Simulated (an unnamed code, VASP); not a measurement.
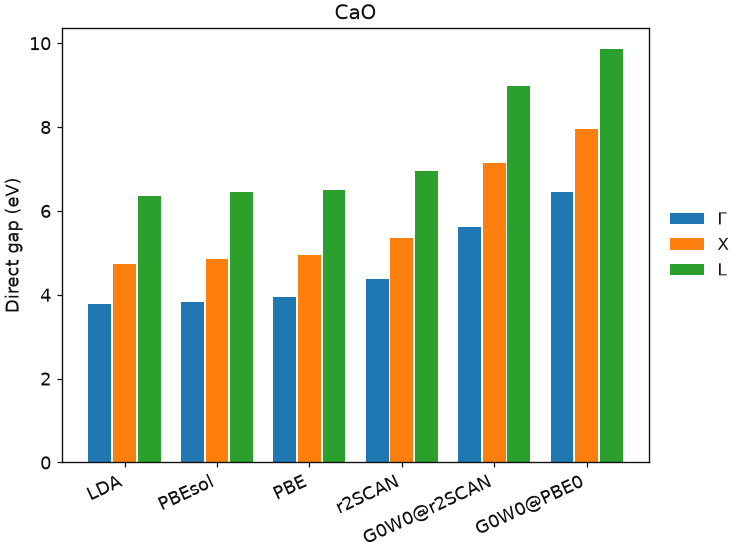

Direct gap at each named k point, by several methods on one cell of zincblende CaO, space group F-43m, 2 atoms in the primitive cell, relaxed with r2SCAN; cubic a = 5.213 Å. All runs are without spin-orbit coupling and carry no moments. The smallest gap is indirect or lies off these points.

How do the methods rank at Γ?

From low to high: LDA 3.78, PBEsol 3.83, PBE 3.95, r2SCAN 4.38, G0W0@r2SCAN 5.62, G0W0@PBE0 6.44 eV. Too close to rank are LDA against PBEsol (different potentials).

```
     method  program  Γ (eV)  X (eV)  L (eV)
        LDA     VASP    3.78    4.74    6.36
     PBEsol     VASP    3.83    4.84    6.44
        PBE  unnamed    3.95    4.94    6.50
     r2SCAN  unnamed    4.38    5.36    6.96
G0W0@r2SCAN  unnamed    5.62    7.14    8.98
  G0W0@PBE0  unnamed    6.44    7.96    9.86
```

Settings. LDA: VASP PAW recommended LDA set, 8×8×8 k mesh, 520 eV cutoff, Gaussian smearing of 0.01 eV (VASP 6.6.1). PBEsol: VASP PAW recommended PBE set, 8×8×8 k mesh, 520 eV cutoff, Gaussian smearing of 0.01 eV (VASP). PBE: unnamed-code PAW set, 8×8×8 k mesh, 420 eV cutoff, Fermi-Dirac smearing of 0.02 eV (unnamed code). r2SCAN: unnamed-code PAW set, 8×8×8 k mesh, 500 eV cutoff, fixed occupations (unnamed code). G0W0@r2SCAN: r2SCAN, unnamed-code PAW set, 6×6×6 k mesh, 500 eV cutoff, fixed occupations (unnamed code), G0W0 with empty bands 194, screening cutoff 180 eV and frequency treatment contour deformation. G0W0@PBE0: PBE0, unnamed-code PAW set, 6×6×6 k mesh, 420 eV cutoff, fixed occupations (unnamed code), G0W0 with empty bands 194, screening cutoff 180 eV and frequency treatment contour deformation.

These are six of the 9 methods that were run on this cell. The runs come from different programs and meshes, which adds differences of its own. The usual form of CaO is rocksalt. LDA, GGA and most meta-GGA functionals understate gaps. PBEsol, r2SCAN, G0W0@r2SCAN and G0W0@PBE0: the PAW data sets were made with another functional. Over all k points computed the smallest gap is 3.14 eV in LDA, 3.20 eV in PBEsol, 3.34 eV in PBE, 3.76 eV in r2SCAN, 5.03 eV in G0W0@r2SCAN and 5.83 eV in G0W0@PBE0. The GW values are at finite bands, cutoffs and mesh, short of the basis limit.

Wall times: PBE single point in the unnamed code, 0.58 s on 4 threads; r2SCAN single point in the unnamed code, 1.1 s on 4 threads. Between them, the runs used 1 to 4 threads of various AMD EPYC, Arm Neoverse and Intel Xeon processors, plus one NVIDIA H100 GPU for 2 of the runs. The hosts were shared with other jobs. The unnamed code was a development build.
